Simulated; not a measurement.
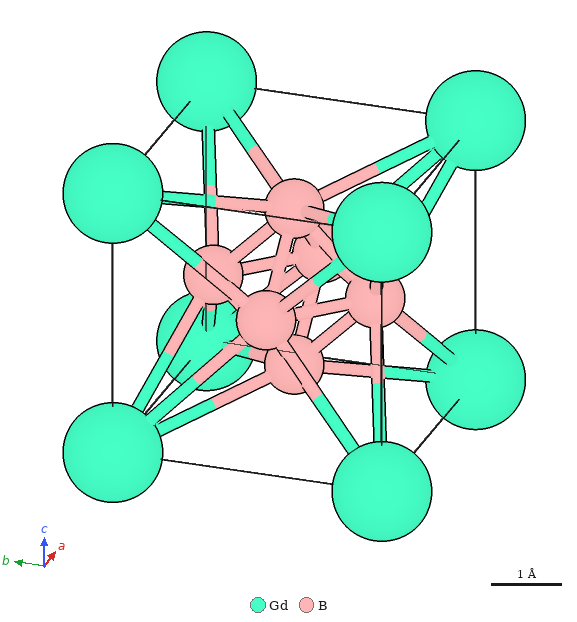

The crystal in a ball-and-stick representation, seen from a general direction. Thin lines show the conventional unit cell, with boundary atoms drawn in all their periodic places. Cell: a = 4.110 Å, b = 4.110 Å, c = 4.110 Å, α = 90.00°, β = 90.00°, γ = 90.00°.

Give a description of the structure.

Composition: GdB6. The symmetry is that of Pm-3m (No. 221), on a primitive cubic lattice. Type of structure: CaB₆ type. The cell comprises 1 formula unit: 1 Gd, 6 B. Gd is linked to 24 B at about 3.0 Å. Each B atom is coordinated by five B and four Gd (about 1.6 to 1.7 Å to B, 3.0 Å to Gd). The bonds build a three-dimensional framework.

Its origin is a structure type known for this compound. Earlier steps of the study may have refined or changed the cell and positions. It was run through an electronic-structure code as a DFT input.

The PBE+U single point behind this (7 atoms in its input) took 2.8 s of wall time on 4 threads of Arm Neoverse V1, with a peak memory of 0.47 GiB. The host was shared with other jobs. The program was a development build.
